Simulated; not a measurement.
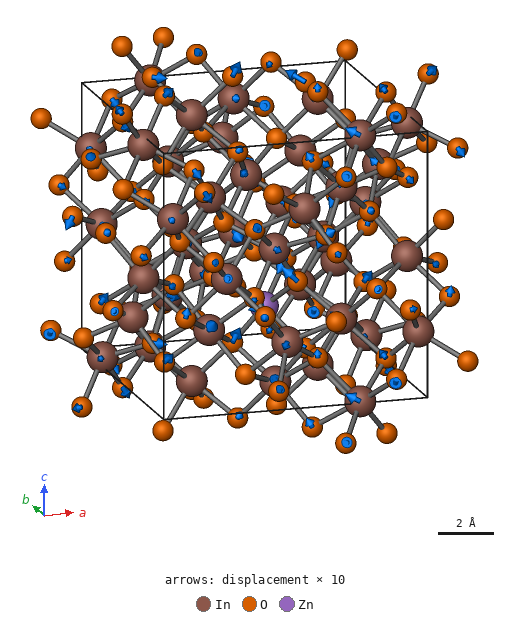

This is a relaxation of a defect cell of composition In₃₁O₄₈Zn. The starting structure is drawn; blue arrows show the displacements, 10 times their true length.

A ball-and-stick model of the cell of the calculation, seen slightly off an axis.

All numbers below come from an electronic-structure code, DFT, PBEsol, PAW, plane waves. Set-up: plane-wave cutoff 420 eV; k-point mesh 1 × 1 × 1; mesh shifted by (0.25, 0.25, 0.25); collinear spin; atoms relaxed in a fixed cell; force threshold 0.03 eV/Å; at most 80 steps.

What happened in the run?

Answer. The atom that moves furthest is an O atom (0.12 Å roughly along [3 −2 −2]). By element the largest moves are O 0.12 Å, In 0.09 Å, Zn 0.06 Å. The cell doesn't change. Near-neighbour distances that change, for instance: O–Zn 2.183 → 2.021 Å, O–Zn 2.144 → 2.027 Å, In–O 2.104 → 2.201 Å, In–O 2.122 → 2.210 Å. Among the angles between lasting bonds that change: O–In–O 75.8° → 80.9°, O–In–O 114.4° → 110.1°, In–O–In 101.1° → 97.1°. Over 5 geometry steps the energy falls by 0.830 eV per cell of the calculation. The largest force component goes from 1.2 to 0.015 eV/Å. Cost: 7.3 s on 1 × NVIDIA GB200 with 8 threads of Arm Neoverse-V2, peak memory 2 GiB.
